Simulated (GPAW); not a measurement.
# A K chain with an H atom on top of one atom: transmission at several levels

How well does a K chain with an H atom on top of one atom conduct at low bias, and how far do basis and functional move the answer?

Main program and level: GPAW 26.7.0; GPAW LCAO, PAW setups; Landauer transmission from Green's functions with principal layers (ASE), zero bias.

### 1. The starting structure

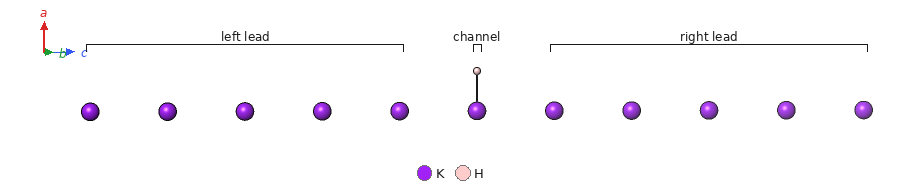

Start, viewed from the side, with the c axis across the page; potassium purple, hydrogen pink.

The cell holds 12 atoms: 11 K and 1 H. Cell: a = 9.000 Å, b = 9.000 Å, c = 45.100 Å, α = 90.0°, β = 90.0°, γ = 90.0°. Regions: left lead, 5 atoms (5 K); channel, 2 atoms (1 K and 1 H); right lead, 5 atoms (5 K). Vacuum lies along a and b. The structure is stacked along c, and the current runs across the ab planes.

### 2. GPAW, dzp

The script solves lead and junction separately, takes H and S in the orbital basis, and joins semi-infinite leads through their self-energies; the dzp basis is the working standard.

Contents of run.py:

```python
import json
import numpy as np
from ase import Atoms
from ase.transport.calculators import TransportCalculator
from gpaw import GPAW, FermiDirac
from gpaw.lcao.tools import get_lcao_hamiltonian
from scipy.linalg import eigh

# The junction with lead layers at both ends, along the third cell vector
device = Atoms(
    ['K', 'K', 'K', 'K', 'K', 'K', 'H', 'K', 'K', 'K', 'K', 'K'],
    positions=[
        [4.50000, 4.50000, 2.05000],
        [4.50000, 4.50000, 6.15000],
        [4.50000, 4.50000, 10.25000],
        [4.50000, 4.50000, 14.35000],
        [4.50000, 4.50000, 18.45000],
        [4.50000, 4.50000, 22.55000],
        [6.58580, 4.50000, 22.55000],
        [4.50000, 4.50000, 26.65000],
        [4.50000, 4.50000, 30.75000],
        [4.50000, 4.50000, 34.85000],
        [4.50000, 4.50000, 38.95000],
        [4.50000, 4.50000, 43.05000]],
    cell=[[9.0, 0.0, 0.0], [0.0, 9.0, 0.0], [0.0, 0.0, 45.1]],
    pbc=True)

# One principal layer of the lead: the first 3 atoms of the device
lead = Atoms(
    ['K', 'K', 'K'],
    positions=[
        [4.50000, 4.50000, 2.05000],
        [4.50000, 4.50000, 6.15000],
        [4.50000, 4.50000, 10.25000]],
    cell=[[9.0, 0.0, 0.0], [0.0, 9.0, 0.0], [0.0, 0.0, 12.3]],
    pbc=True)

settings = dict(mode='lcao', basis='dzp', xc='PBE', h=0.2,
                occupations=FermiDirac(0.1), maxiter=250,
                mixer=dict(beta=0.1, nmaxold=8, weight=100.0),
                convergence=dict(density=0.0001))
energies = np.arange(-3, 3 + 1e-9, 0.075)
eta = 0.0001
n1, n2 = 1, 1
# k and -k transmit alike, so half of the mesh across the current serves
mesh = [(i, j) for i in range(n1) for j in range(n2) if (i, j) <= (-i % n1, -j % n2)]
weights = np.array([1 if (i, j) == (-i % n1, -j % n2) else 2 for i, j in mesh]) / (n1 * n2)

# [... helper functions left out ...]
fermi_lead = ground_state(lead, (1, 1, 9), 'lead.txt')
fermi_device = ground_state(device, (1, 1, 2), 'device.txt')
# [... loop over the mesh left out, but for ...]
        # Shift the lead onto the potential of the device's first layer
        shift = ((H[:, 0, 0] - H0[:, 0, 0]) / S0[0, 0]).real.mean()
# [...]
kT = 8.617333e-5 * 77
bias = [0.1, 0.2, 0.5, 1.0, 1.5, 2.0]
# [... integrals and printing left out ...]
```

Launch:

```bash
OMP_NUM_THREADS=1 OPENBLAS_NUM_THREADS=1 python run.py
```

Output:

```text
basis functions: device 214, principal layer 57
Fermi level: lead -1.7160 eV, device -1.7297 eV; lead shifted by 0.0013 eV
largest coupling past the next layer 3.36e-07 eV, largest misfit of the first layer 0.015 eV
  E-E_F (eV)   T (one spin)  [channel counts left out]
    -3.000    3.3739e-11
    -2.925    3.3512e-11
    -2.850    3.3279e-11
    -2.775    3.3040e-11
    -2.700    3.2793e-11
    -2.625    3.2540e-11
    -2.550    3.2280e-11
    -2.475    3.2013e-11
    -2.400    3.1738e-11
    -2.325    3.1456e-11
    -2.250    3.1167e-11
    -2.175    3.0870e-11
    -2.100    3.0566e-11
    -2.025    3.0253e-11
    -1.950    2.9932e-11
    -1.875    2.9602e-11
[...]
2.475    1.9710e+00
     2.550    1.9917e+00
     2.625    2.0037e+00
     2.700    2.0088e+00
     2.775    2.0088e+00
     2.850    2.0052e+00
     2.925    1.9991e+00
     3.000    2.1330e+00
conductance at 77 K: 0.0074683 G0 a cell; thermopower -43.43 uV/K
current from the zero-bias T(E) at 0.1 V: 0.060275 uA
current from the zero-bias T(E) at 0.2 V: 0.1544 uA
current from the zero-bias T(E) at 0.5 V: 0.89061 uA
current from the zero-bias T(E) at 1.0 V: 5.1947 uA
current from the zero-bias T(E) at 1.5 V: 15.139 uA
current from the zero-bias T(E) at 2.0 V: 30.868 uA
```

The job ended after 92 s (1 thread of Arm Neoverse V2, shared host; peak memory 1.5 GiB).

This step gave:

| Item | Value |
| --- | --- |
| conductance | 0.007468 G₀ |
| largest coupling past the next principal layer | 3.36e-7 eV |
| largest misfit of the first principal layer | 0.01497 eV |
| shift that aligns the lead | 0.001258 eV |
| basis functions of the junction | 214 |
| basis functions of a principal layer | 57 |
| transmission at the Fermi level (one spin) | 0.007905 |

One spin. Table of transmission, zone mean by energy, zero at the Fermi level:

| energy (eV) | transmission, zone mean |
| --- | --- |
| -3.000 | 3.4e-11 |
| -2.475 | 3.2e-11 |
| -2.025 | 3.0e-11 |
| -1.500 | 2.8e-11 |
| -0.975 | 2.6e-11 |
| -0.525 | 0.0324 |
| 0.000 | 0.00790 |
| 0.525 | 0.363 |
| 0.975 | 0.902 |
| 1.275 | 0.997 |
| 1.500 | 0.948 |
| 2.025 | 1.82 |
| 2.475 | 1.97 |
| 3.000 | 2.13 |

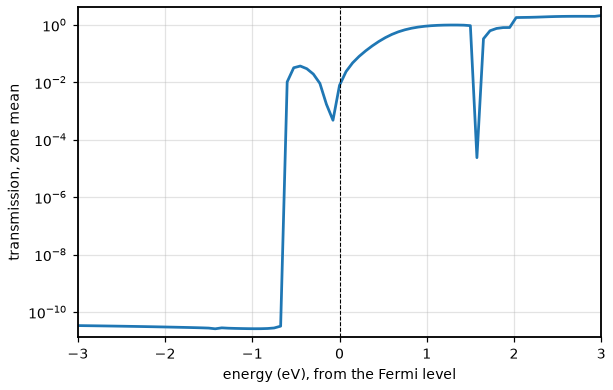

Transmission, zone mean, plotted against energy.

Not self-consistent under bias; the bias window is split evenly. Table of current through one cell, from the zero-bias transmission by bias:

| bias (V) | current through one cell, from the zero-bias transmission (μA) |
| --- | --- |
| 0.100 | 0.0603 |
| 0.200 | 0.154 |
| 0.500 | 0.891 |
| 1.000 | 5.19 |
| 1.500 | 15.1 |
| 2.000 | 30.9 |

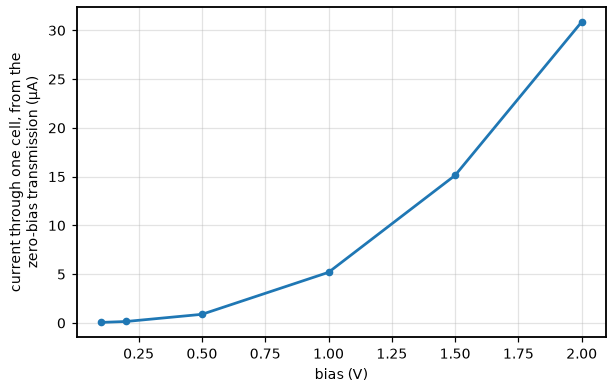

Current through one cell, from the zero-bias transmission, plotted against bias.

Transmission of the three most open eigenchannels against energy, zero at the Fermi level:

| energy (eV) | channel 1 | channel 2 | channel 3 |
| --- | --- | --- | --- |
| -0.975 | 2.6e-11 | 0 | 0 |
| -0.525 | 0.0324 | 2.1e-11 | 0 |
| 0.000 | 0.00790 | 1.7e-11 | 0 |
| 0.525 | 0.363 | 1.2e-11 | 0 |
| 0.975 | 0.902 | 8.1e-12 | 0 |
| 1.500 | 0.948 | 3.7e-12 | 0 |
| 2.025 | 0.989 | 0.799 | 0.0285 |
| 2.475 | 0.997 | 0.934 | 0.0400 |
| 3.000 | 0.994 | 0.989 | 0.126 |

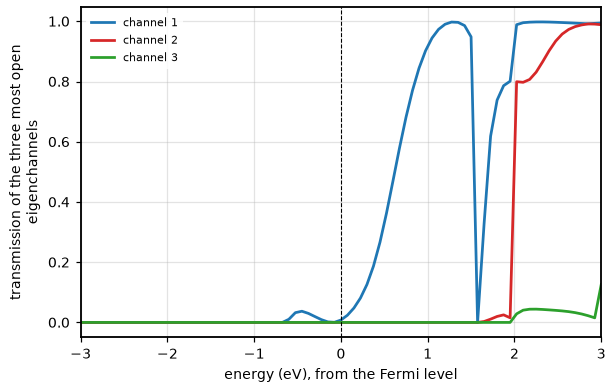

Transmission of the three most open eigenchannels against energy.

Couplings past the next layer reach 3.4e-7 eV, small enough to drop; the matrix elements of the cell's first layer differ from the bulk lead's by up to 0.015 eV. That layer keeps its own values in the calculation, and only beyond it is the lead taken as perfect. The Fermi levels of lead and junction count from different zeros of potential, one for each periodic cell; with both set to zero, the small remaining shift is what aligns them. By hand: G = 0.007468 × 77.48 μS = 0.579 μS, a resistance of 1728 kΩ; at 0.1 V a linear junction would pass 0.0579 μA, and the integral over the bias window gives 0.0603 μA.

### 3. Single-zeta polarised basis

One radial function a shell plus polarisation makes the matrices smaller; the question is what that costs.

run.py, as its differences from that of step 2:

```diff
@@ -37,3 +37,3 @@
 
-settings = dict(mode='lcao', basis='dzp', xc='PBE', h=0.2,
+settings = dict(mode='lcao', basis='szp(dzp)', xc='PBE', h=0.2,
                 occupations=FermiDirac(0.1), maxiter=250,
```

Output:

```text
basis functions: device 125, principal layer 33
Fermi level: lead -1.7071 eV, device -1.7212 eV; lead shifted by 0.0012 eV
largest coupling past the next layer 3.36e-07 eV, largest misfit of the first layer 0.015 eV
  E-E_F (eV)   T (one spin)  [channel counts left out]
    -3.000    4.0756e-12
    -2.925    3.8901e-12
    -2.850    3.7075e-12
    -2.775    3.5279e-12
    -2.700    3.3514e-12
    -2.625    3.1782e-12
    -2.550    3.0084e-12
    -2.475    2.8420e-12
    -2.400    2.6792e-12
    -2.325    2.5199e-12
    -2.250    2.3644e-12
    -2.175    2.2125e-12
    -2.100    2.0643e-12
    -2.025    1.9197e-12
    -1.950    1.7785e-12
    -1.875    1.6405e-12
[...]
2.475    2.0050e+00
     2.550    2.0280e+00
     2.625    2.0433e+00
     2.700    2.0525e+00
     2.775    2.0571e+00
     2.850    2.0582e+00
     2.925    2.0565e+00
     3.000    2.0523e+00
conductance at 77 K: 0.0043877 G0 a cell; thermopower -66.46 uV/K
current from the zero-bias T(E) at 0.1 V: 0.037312 uA
current from the zero-bias T(E) at 0.2 V: 0.10962 uA
current from the zero-bias T(E) at 0.5 V: 0.77834 uA
current from the zero-bias T(E) at 1.0 V: 4.8371 uA
current from the zero-bias T(E) at 1.5 V: 14.681 uA
current from the zero-bias T(E) at 2.0 V: 30.451 uA
```

The job ended after 71 s (1 thread; peak memory 1.4 GiB).

Numbers from this step:

| Item | Value |
| --- | --- |
| conductance | 0.004388 G₀ |
| largest misfit of the first principal layer | 0.01513 eV |
| shift that aligns the lead | 0.001248 eV |
| basis functions of the junction | 125 |
| basis functions of a principal layer | 33 |
| transmission at the Fermi level (one spin) | 0.005000 |

One spin. Transmission, zone mean against energy, zero at the Fermi level:

| energy (eV) | transmission, zone mean |
| --- | --- |
| -3.000 | 4.1e-12 |
| -2.475 | 2.8e-12 |
| -2.025 | 1.9e-12 |
| -1.500 | 0 |
| -0.975 | 0 |
| -0.525 | 0.0265 |
| 0.000 | 0.00500 |
| 0.525 | 0.355 |
| 0.975 | 0.905 |
| 1.275 | 0.998 |
| 1.500 | 0.956 |
| 2.025 | 1.82 |
| 2.475 | 2.00 |
| 3.000 | 2.05 |

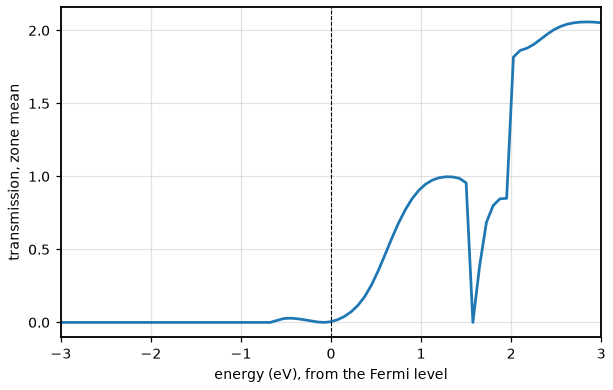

Transmission, zone mean, plotted against energy.

Not self-consistent under bias; the bias window is split evenly. Table of current through one cell, from the zero-bias transmission by bias:

| bias (V) | current through one cell, from the zero-bias transmission (μA) |
| --- | --- |
| 0.100 | 0.0373 |
| 0.200 | 0.110 |
| 0.500 | 0.778 |
| 1.000 | 4.84 |
| 1.500 | 14.7 |
| 2.000 | 30.5 |

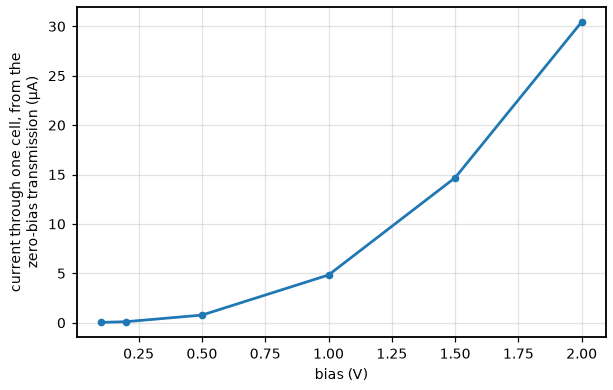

Current through one cell, from the zero-bias transmission against bias.

Table of transmission of the three most open eigenchannels by energy, zero at the Fermi level:

| energy (eV) | channel 1 | channel 2 | channel 3 |
| --- | --- | --- | --- |
| -0.975 | 0 | 0 | 0 |
| -0.525 | 0.0265 | 0 | 0 |
| 0.000 | 0.00500 | 0 | 0 |
| 0.525 | 0.355 | 0 | 0 |
| 0.975 | 0.905 | 0 | 0 |
| 1.500 | 0.956 | 0 | 0 |
| 2.025 | 0.988 | 0.821 | 0.00875 |
| 2.475 | 0.996 | 0.940 | 0.0693 |
| 3.000 | 0.995 | 0.989 | 0.0686 |

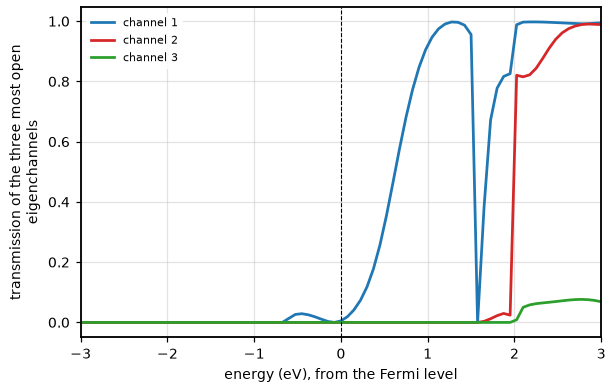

Transmission of the three most open eigenchannels, plotted against energy.

The conductance, 0.00439 G₀, lies 41 % below that of the dzp run.

### 4. Minimal basis

One function for each valence shell of the setup, as for a first survey of a large system.

run.py, as its differences from that of step 3:

```diff
@@ -37,3 +37,3 @@
 
-settings = dict(mode='lcao', basis='szp(dzp)', xc='PBE', h=0.2,
+settings = dict(mode='lcao', basis='sz(dzp)', xc='PBE', h=0.2,
                 occupations=FermiDirac(0.1), maxiter=250,
```

Output:

```text
basis functions: device 89, principal layer 24
Fermi level: lead -1.6762 eV, device -1.6938 eV; lead shifted by 0.0014 eV
largest coupling past the next layer 3.36e-07 eV, largest misfit of the first layer 0.016 eV
  E-E_F (eV)   T (one spin)  [channel counts left out]
    -3.000    7.8962e-19
    -2.925    7.9014e-19
    -2.850    7.9091e-19
[...]
2.925    2.0477e+00
     3.000    2.0433e+00
conductance at 77 K: 0.0042572 G0 a cell; thermopower -79.1 uV/K
current from the zero-bias T(E) at 0.1 V: 0.037285 uA
current from the zero-bias T(E) at 0.2 V: 0.11367 uA
current from the zero-bias T(E) at 0.5 V: 0.82558 uA
current from the zero-bias T(E) at 1.0 V: 4.9498 uA
current from the zero-bias T(E) at 1.5 V: 14.76 uA
current from the zero-bias T(E) at 2.0 V: 30.489 uA
```

Elapsed: 61 s, on 1 thread; peak memory 1.3 GiB.

Numbers from this step:

- conductance: 0.004257 G₀
- largest misfit of the first principal layer: 0.01575 eV
- shift that aligns the lead: 0.001396 eV
- basis functions of the junction: 89
- basis functions of a principal layer: 24
- transmission at the Fermi level (one spin): 0.005133

The conductance, 0.00426 G₀, lies 43 % below that of the dzp run.

### 5. RPBE in the dzp basis: xc = "RPBE"

Back in the dzp basis, the functional changes from PBE to RPBE, to set the spread between functionals beside that between bases.

run.py, as its differences from that of step 4:

```diff
@@ -37,3 +37,3 @@
 
-settings = dict(mode='lcao', basis='sz(dzp)', xc='PBE', h=0.2,
+settings = dict(mode='lcao', basis='dzp', xc='RPBE', h=0.2,
                 occupations=FermiDirac(0.1), maxiter=250,
```

Output:

```text
basis functions: device 214, principal layer 57
Fermi level: lead -1.6193 eV, device -1.6329 eV; lead shifted by 0.0015 eV
largest coupling past the next layer 3.36e-07 eV, largest misfit of the first layer 0.016 eV
  E-E_F (eV)   T (one spin)  [channel counts left out]
    -3.000    3.2762e-11
    -2.925    3.2531e-11
    -2.850    3.2294e-11
[...]
2.925    1.9926e+00
     3.000    2.2447e+00
conductance at 77 K: 0.013761 G0 a cell; thermopower -29.68 uV/K
current from the zero-bias T(E) at 0.1 V: 0.10847 uA
current from the zero-bias T(E) at 0.2 V: 0.24796 uA
current from the zero-bias T(E) at 0.5 V: 1.1218 uA
current from the zero-bias T(E) at 1.0 V: 5.9653 uA
current from the zero-bias T(E) at 1.5 V: 17.221 uA
current from the zero-bias T(E) at 2.0 V: 34.234 uA
```

Run time: 1.8 min. Hardware: 1 thread; peak memory 1.5 GiB.

Numbers from this step:

```
conductance                                 : 0.01376 G₀
largest misfit of the first principal layer : 0.01625 eV
shift that aligns the lead                  : 0.001525 eV
basis functions of the junction             : 214
basis functions of a principal layer        : 57
transmission at the Fermi level (one spin)  : 0.01415
```

The conductance, 0.0138 G₀, lies 84 % above that of the dzp run.

### 6. Cost and result by level

Times are for 1 thread of Arm Neoverse V2, shared host. The runs compared:

| no. | run | conductance (G₀) | time | memory (GiB) |
| --- | --- | --- | --- | --- |
| 1 | dzp | 0.007468 | 92 s | 1.5 |
| 2 | szp | 0.004388 | 71 s | 1.4 |
| 3 | sz | 0.004257 | 61 s | 1.3 |
| 4 | dzp RPBE | 0.01376 | 1.8 min | 1.5 |

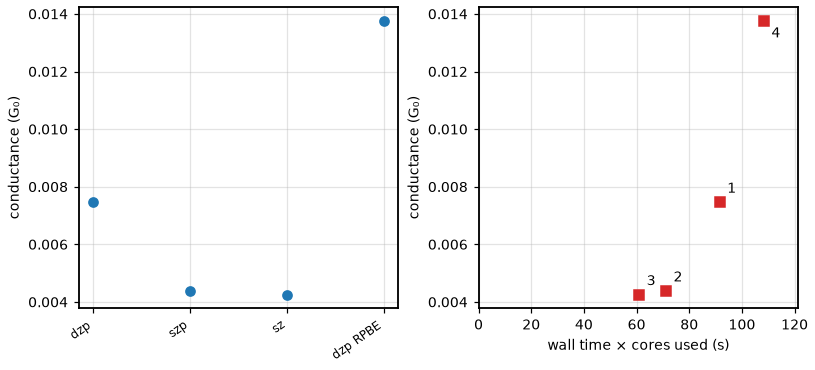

The series as plots; the last panel sets the first result against cost, with the runs numbered as in the table.

### 7. The levels side by side

The curves are compared point by point over the common energies.

This step: comparison of transmission and cost over codes and levels (GPAW 26.7.0).

Ladder, by row:

| step | code | T at the Fermi level (sum over the listed spins) | conductance (G0) | r.m.s. T(E) from the first | wall time (s) | peak memory (GiB) | threads |
| --- | --- | --- | --- | --- | --- | --- | --- |
| dzp | GPAW | 0.007905 | 0.007468 | 0 | 91.51 | 1.49 | 1 |
| szp | GPAW | 0.005 | 0.004388 | 0.02133 | 71.12 | 1.42 | 1 |
| sz | GPAW | 0.005133 | 0.004257 | 0.04917 | 60.92 | 1.31 | 1 |
| dzp-RPBE | GPAW | 0.01415 | 0.01376 | 0.1161 | 108.3 | 1.47 | 1 |

Table of transmission, zone mean, sum over the listed spins by energy, zero at the Fermi level:

| energy (eV) | dzp | szp | sz | dzp-RPBE |
| --- | --- | --- | --- | --- |
| -3.00 | 3.4e-11 | 4.1e-12 | 7.9e-19 | 3.3e-11 |
| -2.02 | 3.0e-11 | 1.9e-12 | 7.9e-19 | 2.9e-11 |
| -0.97 | 2.6e-11 | 5.1e-13 | 1.9e-18 | 2.5e-11 |
| 0.00 | 0.00790 | 0.00500 | 0.00513 | 0.0141 |
| 0.97 | 0.902 | 0.905 | 0.902 | 0.954 |
| 1.20 | 0.990 | 0.991 | 0.990 | 0.998 |
| 1.27 | 0.997 | 0.998 | 0.997 | 0.990 |
| 2.02 | 1.82 | 1.82 | 1.42 | 0.827 |
| 3.00 | 2.13 | 2.05 | 2.04 | 2.24 |

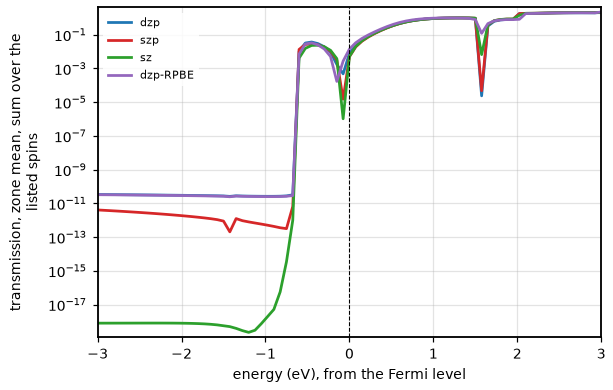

Transmission, zone mean, sum over the listed spins against energy.

(Continued in part 2 of 2.)

[Logs are printed without paths, hosts, clocks, repeated set-up lines and the standing remarks that a program may print on its own settings, such as how far it seeks lower states.]

[Hosts, paths, dates, database ids (printed as entryN), source tags and the programs' standing remarks are cut or masked in the printed files.]
